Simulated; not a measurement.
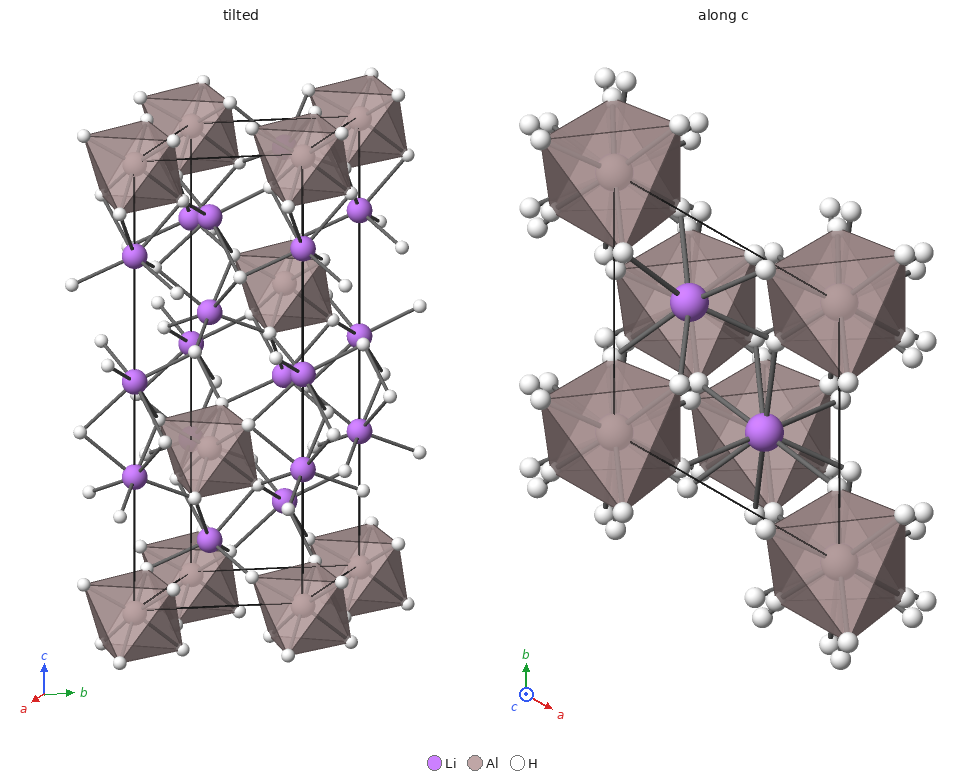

We look at a polyhedral model of the crystal slightly off an axis and along the c axis. Atoms at the boundary of the conventional unit cell (the box) are drawn once for each face, edge or corner they touch. Some neighbours outside the box are added.

Li3AlH6, space group R3 (No. 146), a = 4.778 Å, b = 4.778 Å, c = 12.883 Å, α = 90.00°, β = 90.00°, γ = 120.00°. It goes back to a structure type filled with these elements by a generator (whether the compound takes this form wasn't checked). Earlier steps of the study may have refined or changed the cell and positions. The program was used for an electronic-structure calculation on it.

This one geometry was computed with an electronic-structure code (DFT, plane waves, PAW) at three levels of theory: PBE, LDA and r2SCAN.

### Which level gives the highest pressure at this volume, and what does that say about its equilibrium volume?

Highest: PBE (0.0 GPa), which points to the largest equilibrium volume. Lowest, with the smallest volume: LDA (-2.5 GPa). Levels within 0.5 GPa of each other can't be told apart.

### How does the band gap change with the level of theory?

LDA: a gap of 3.47 eV, indirect; PBE: a gap of 3.82 eV, indirect; r2SCAN: a gap of 4.41 eV, indirect.

### Collect the results in a table.

| level | cutoff (eV) | k-mesh of the run's cell | gap (eV) | pressure (GPa) |
| --- | --- | --- | --- | --- |
| PBE | 420 | 6×6×6 | 3.82 | 0.0 |
| LDA | 420 | 6×6×6 | 3.47 | -2.5 |
| r2SCAN | 500 | 6×6×6 | 4.41 | -0.8 |

Gaps are taken on the k-mesh or band path of each run.

Wall-clock times with 10 atoms in the input: LDA single point, 3.4 min; PBE single point, 3.4 min; r2SCAN single point, 4.8 min. They ran on one thread of Arm Neoverse N1. Launch command: `dft run input.yaml --threads 1 --pin off --max-ram 2048MiB --backend cpu --events-out ev --progress --plain --runs-dir out`. Each time covers all that its run computed. The hosts were shared with other jobs. The program was a development build.
